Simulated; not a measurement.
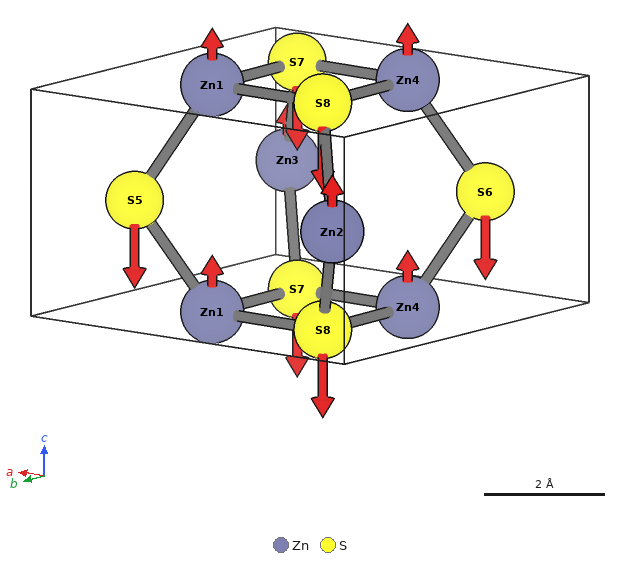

Phonons of a crystal of ZnS (a generated structure), space group P4₂/mnm (No. 136), at the zone centre. The optical levels lie at 36, 66 (×2), 92, 93, 114, 160 (×2), 193, 207, 240 (×2), 270, 290 (×4), 291, 309, 311, 336 cm⁻¹. One mode is drawn. The red arrows are the displacements of the atoms (eigenvector over the root of the mass), of arbitrary overall length and sign. Style: ball-and-stick. Shown: the cell of the calculation, from a free direction.

Method: DFT PBE, scalar-relativistic, plane waves, PAW. Settings: plane-wave cutoff 420 eV; k-point mesh 4 × 4 × 8; occupations fixed; no spin polarisation.

Frequencies are those without the non-analytic (LO–TO) term.

To which level does it belong?

Answer. The level at 291 cm⁻¹. This is the A₂u mode, optical level 12 of 15, counted from below, infrared-active by symmetry. The S sublattice moves against the Zn sublattice, along c; it stretches the shortest S–Zn bonds (2.33 Å); the kinetic energy is shared as S 67 %, Zn 33 %. Its infrared intensity is 16 (D/Å)²/amu.

Run time: the PBE phonon run behind this took 3.4 min on 4 threads of Intel Xeon Platinum 8259CL (Skylake/Cascade Lake), with a peak memory of 2.5 GiB. The command was `dft run input.yaml --threads 4 --pin off --max-ram 8192MiB --backend cpu --events-out ev --progress --plain --runs-dir out`. The host was shared with other jobs. The program was a development build.
